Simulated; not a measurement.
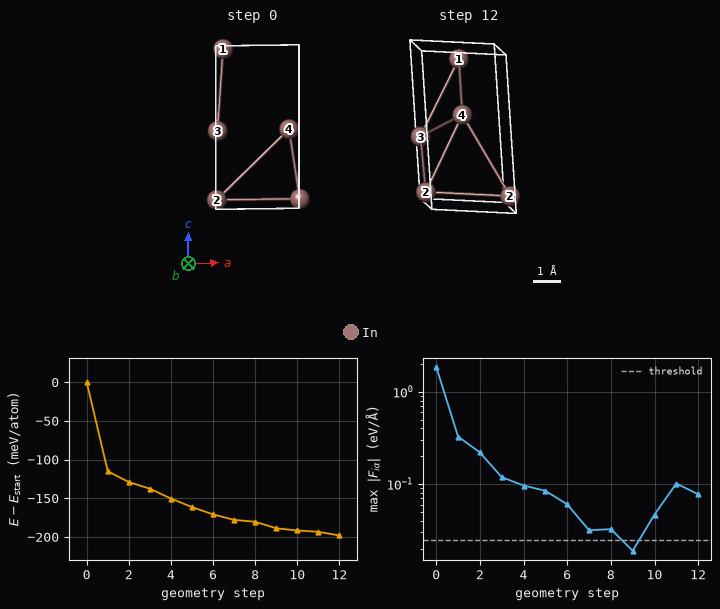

First and last geometry of a relaxation of a crystal of In (a generated structure, set up in P1) (coarse preliminary run), with the history of the run. A ball-and-stick model of the cell of the calculation, seen along the b axis.

Theory: DFT PBE, scalar-relativistic, plane waves, PAW. Set-up: plane-wave cutoff 420 eV; k-point mesh 8 × 4 × 4; occupations gaussian; smearing width 0.2 eV; no spin polarisation; cell and atoms relaxed; force threshold 0.025 eV/Å; at most 60 steps.

> What do the curves and the structures tell?

The run was cut off at its time limit before the relaxation converged, so the last structure is only a point on the way. The largest moves relative to the cell, 1.57 Å, are those of In1 and In4. In1 goes roughly along [3 0 −1]. The drawn cell changes as follows: a 3.134 → 3.194 Å (+1.9 %), b 6.037 → 5.988 Å (−0.8 %), c 6.167 → 6.013 Å (−2.5 %), α 89.1° → 80.8°, β 89.3° → 96.8°, γ 90.3° → 98.8°; the volume changes by −4.3 %. Near-neighbour distances that change, for instance: In1–In4 4.754 → 3.294 Å, In1–In4 (another image) 5.150 → 3.795 Å, In1–In2 2.871 → 4.051 Å, In3–In4 2.869 → 4.036 Å. Near contacts open, among them: In3–In4 (2.87 → 4.04 Å). Among the angles between lasting bonds that change: In1–In1–In2 93.8° → 115.9°, In1–In1–In2 86.2° → 64.1°, In1–In1–In3 94.6° → 113.2°. The space group stays P1 (No. 1). The energy falls by 198 meV per atom in 12 geometry steps. Largest force component: 1.9 eV/Å at the start, 0.078 eV/Å at the end. Pressure: 2.51 GPa at the start and −0.10 GPa at the end.

```json
{"step": "0", "E − E(0), meV/atom": "0.00", "largest force component, eV/Å": "1.8558", "pressure, GPa": "2.51", "volume, Å³/atom": "29.158"}
{"step": "1", "E − E(0), meV/atom": "-115.04", "largest force component, eV/Å": "0.3270", "pressure, GPa": "0.13", "volume, Å³/atom": "29.355"}
{"step": "2", "E − E(0), meV/atom": "-128.99", "largest force component, eV/Å": "0.2197", "pressure, GPa": "0.29", "volume, Å³/atom": "28.931"}
{"step": "3", "E − E(0), meV/atom": "-137.55", "largest force component, eV/Å": "0.1188", "pressure, GPa": "0.39", "volume, Å³/atom": "28.673"}
{"step": "4", "E − E(0), meV/atom": "-150.29", "largest force component, eV/Å": "0.0964", "pressure, GPa": "0.17", "volume, Å³/atom": "28.570"}
{"step": "5", "E − E(0), meV/atom": "-161.34", "largest force component, eV/Å": "0.0844", "pressure, GPa": "0.20", "volume, Å³/atom": "28.231"}
{"step": "6", "E − E(0), meV/atom": "-170.74", "largest force component, eV/Å": "0.0603", "pressure, GPa": "0.00", "volume, Å³/atom": "28.112"}
{"step": "7", "E − E(0), meV/atom": "-177.83", "largest force component, eV/Å": "0.0316", "pressure, GPa": "0.09", "volume, Å³/atom": "27.845"}
{"step": "8", "E − E(0), meV/atom": "-180.28", "largest force component, eV/Å": "0.0324", "pressure, GPa": "0.10", "volume, Å³/atom": "27.807"}
{"step": "9", "E − E(0), meV/atom": "-188.73", "largest force component, eV/Å": "0.0189", "pressure, GPa": "0.02", "volume, Å³/atom": "27.787"}
{"step": "10", "E − E(0), meV/atom": "-191.51", "largest force component, eV/Å": "0.0468", "pressure, GPa": "0.01", "volume, Å³/atom": "27.764"}
{"step": "11", "E − E(0), meV/atom": "-193.27", "largest force component, eV/Å": "0.1014", "pressure, GPa": "0.34", "volume, Å³/atom": "27.585"}
{"step": "12", "E − E(0), meV/atom": "-197.97", "largest force component, eV/Å": "0.0775", "pressure, GPa": "-0.10", "volume, Å³/atom": "27.916"}
```

Cost: the PBE cell relaxation behind this (4 atoms in its input) was stopped at its time limit after 9.6 min of wall time on one thread of Intel Xeon at 2.5 GHz (Skylake/Cascade Lake), with a peak memory of 0.49 GiB. Command: `dft run input.yaml --threads 1 --pin off --max-ram 2560MiB --backend cpu --events-out ev --progress --plain --runs-dir out`. The host was shared, so the time is rough. The program was a development build.
